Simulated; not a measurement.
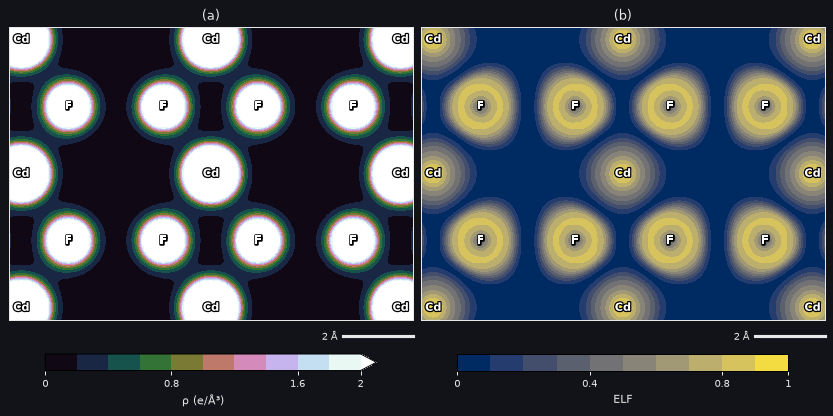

*CdF2. (a) valence electron density; (b) ELF on the (101) plane of the conventional cell.*

Space group Fm-3m (the run itself found R-3m); a structure generated by program, which may or may not match a known phase.

These are results of DFT PBE+D3(BJ), scalar-relativistic, plane waves, PAW, not measurements.

In a PAW calculation such maps are meaningful between the atoms, not at the nuclei.

### Interpret the plot.

- The plane passes through Cd and F nuclei.
- Cd–F (2.36 Å): the density is about 0.3 e/Å³ at the midpoint; the ELF is about 0.05 at the midpoint; no localised pair shows between them.
- Between the atoms the lowest density in this plane is 0.006 e/Å³.
- The features right at Cd lie inside the PAW spheres, where the map follows smoothed inner orbitals and isn't to be read closely.

### How much charge does the calculation move between the atoms?

Electrons move from Cd towards F. Bader charges: Cd +1.48 and F −0.74 e.

Time and hardware: the PBE+D3(BJ) single point behind this (3 atoms in its input) took 27 s on one thread of Arm Neoverse V2, with a peak memory of 0.4 GiB. The host was shared with other jobs. The program was a development build.
